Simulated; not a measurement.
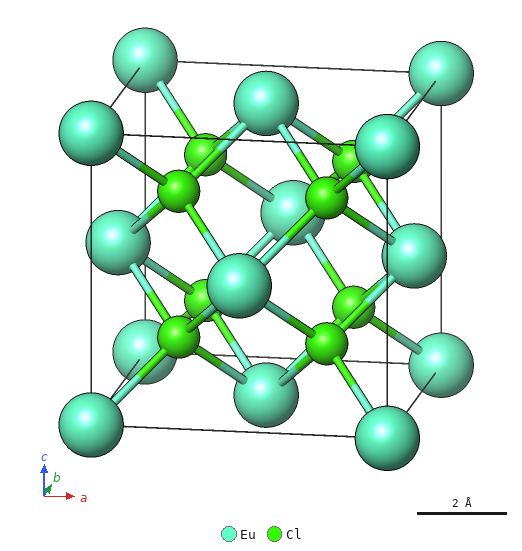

A ball-and-stick picture of a crystal structure, seen slightly off an axis. One conventional unit cell is framed, with atoms on its boundary repeated. Cell: a = 6.77 Å, b = 6.77 Å, c = 6.77 Å, α = 90.00°, β = 90.00°, γ = 90.00°.

Shown is a generated cell, made by putting these elements into a known structure type (the compound may or may not exist in this form), as it stood before any relaxation. The program was used for an electronic-structure calculation on it.

**Characterise what is shown.**

Formula: EuCl2. It takes space group Fm-3m (No. 225) on a face-centred cubic lattice. Prototype: fluorite (CaF₂ type). With Z = 4, the cell contains 4 Eu, 8 Cl. Eu bonds to eight Cl in a cubic arrangement at about 2.9 Å. About every Cl there are four Eu in a tetrahedral arrangement at about 2.9 Å. The bonds build a three-dimensional framework.

Run with DFT, PAW plane waves, r2SCAN and these settings: a basis cut at 500 eV, k-points about 0.26 Å⁻¹ apart, Fermi-Dirac smearing of 0.027 eV, collinear spins.

**Which atoms carry magnetic moments in this run, and how do they order?**

The state reached is ferromagnetic. Sizes: Eu 6.9 μB; net moment 14.0 μB in the run's cell of 6 atoms.

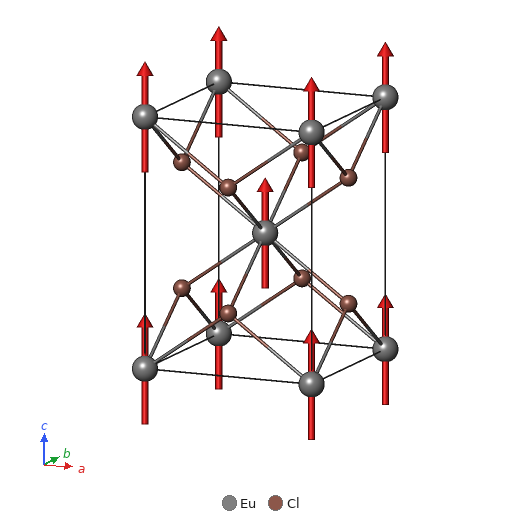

Site moments above 0.25 μB as arrows, small induced ones on non-metal atoms left out (red along the largest or up, blue against, purple across). The run's cell of 6 atoms is drawn, so axes and origin can differ from the first picture.

**What does the calculation say: metal or gapped?**

A semiconductor at this level, with a gap of 1.19 eV on the k-mesh.

**Predict the Bader charges.**

Eu +1.60 e; Cl -0.80 e.

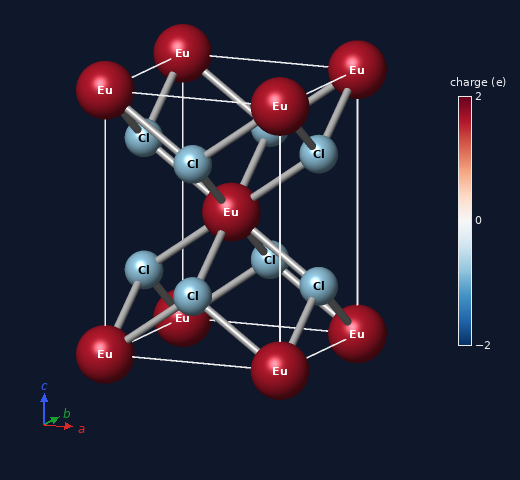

The atoms coloured by those charges. The run's cell of 6 atoms is drawn, so axes and origin can differ from the first picture.

**Does the calculation find this structure at rest?**

No. All forces vanish to within 0.01 eV/Å. The pressure is 3.6 GPa, so the cell would expand.

Timing: the run behind this (6 atoms in its input) needed 1.9 min (wall time) on one thread (processor not recorded). The program was a development build.
